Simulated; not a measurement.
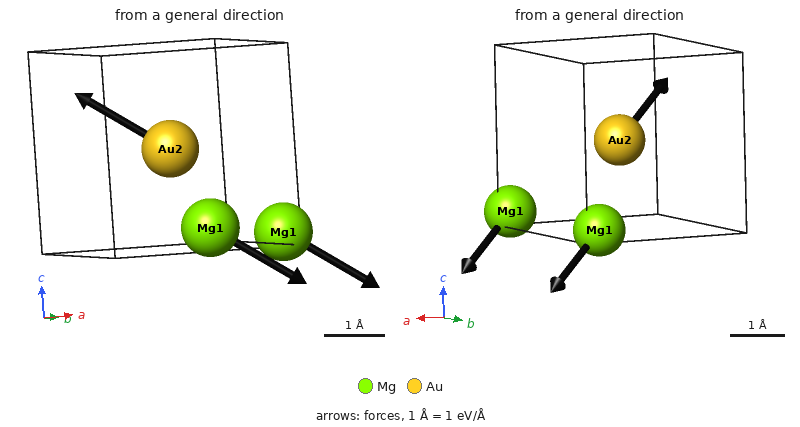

Spheres-only representation of a periodic structure, projected from two general directions. The simulation cell is drawn as a box. The arrows are the computed forces on the atoms.

System: MgAu. Level of theory and settings: unnamed code, DFT, PAW plane waves, PBE, a cutoff energy of 420 eV, a 5×6×5 k-point grid, Fermi-Dirac smearing of 0.1 eV, no spin polarisation.

Question: Is this an equilibrium geometry?

Answer: No. The atoms still feel forces of up to about 1.4 eV/Å, far above a usual threshold of 0.01 to 0.03 eV/Å.

Question: Where does the largest force act?

Answer: Mg1 and Au2, about 1.4 eV/Å.

Shown is a generated cell, made by substituting some atoms of a known structure, with the atoms shaken, as it stood before any relaxation. It went into a calculation with the program.

The run behind this (2 atoms in its input) took 15 s of wall time on 2 threads (processor not recorded). The program was a development build.
